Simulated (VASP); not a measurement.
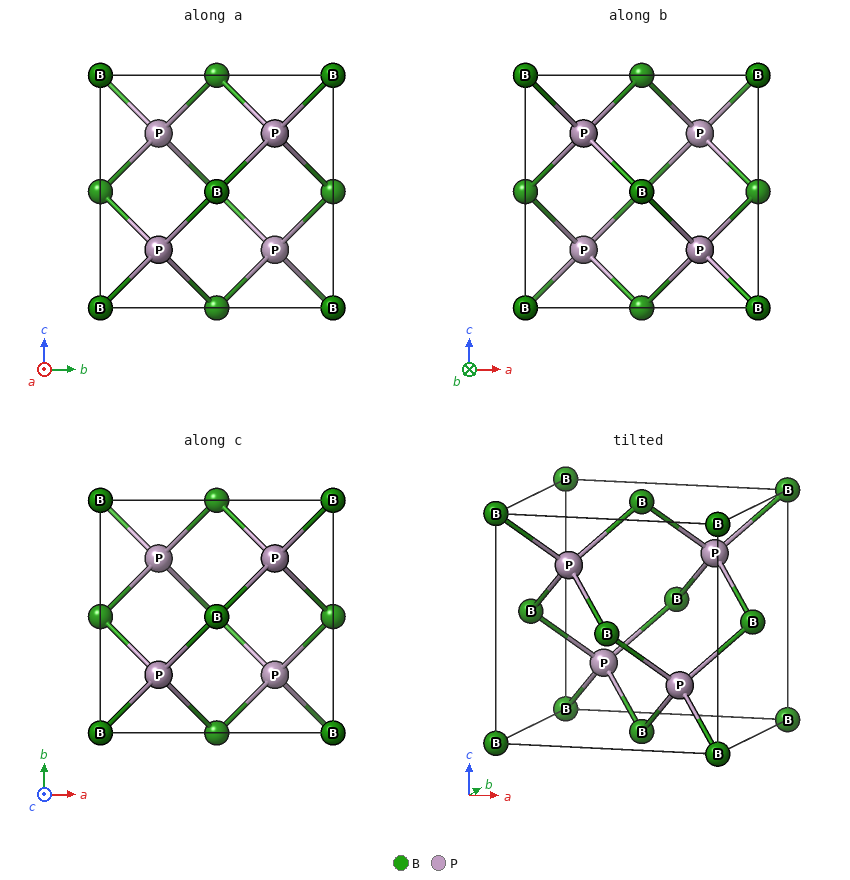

The structure above is drawn in ball-and-stick style and viewed along the a axis, along the b axis, along the c axis and slightly off an axis. The wireframe shows the conventional unit cell.

Lattice parameters: a = 4.5820 Å, b = 4.5820 Å, c = 4.5820 Å, α = 90.000°, β = 90.000°, γ = 90.000°.

Q: Transcribe the picture into a CIF in P1 with every atom of the cell.

A:
```cif
data_structure
_symmetry_space_group_name_H-M 'P 1'
_symmetry_Int_Tables_number 1
_cell_length_a 4.5820
_cell_length_b 4.5820
_cell_length_c 4.5820
_cell_angle_alpha 90.000
_cell_angle_beta 90.000
_cell_angle_gamma 90.000
_cell_volume 96.20
loop_
_atom_site_label
_atom_site_type_symbol
_atom_site_fract_x
_atom_site_fract_y
_atom_site_fract_z
_atom_site_occupancy
B1 B 0.0000 0.0000 0.0000 1
P1 P 0.2500 0.2500 0.7500 1
B2 B 0.0000 0.5000 0.5000 1
P2 P 0.2500 0.7500 0.2500 1
B3 B 0.5000 0.0000 0.5000 1
P3 P 0.7500 0.2500 0.2500 1
B4 B 0.5000 0.5000 0.0000 1
P4 P 0.7500 0.7500 0.7500 1
```

The structure was taken from a structure type filled with these elements by a generator (whether the compound takes this form wasn't checked). The cell was then strained or its atoms displaced on purpose. It went into a calculation with VASP.

Cost: the PBE single point behind this (2 atoms in its input) took 8.3 s of wall time on one MPI rank of Intel Xeon Platinum 8488C. Command: `mpirun -np 1 vasp_std`. The host was shared, so the time is rough.
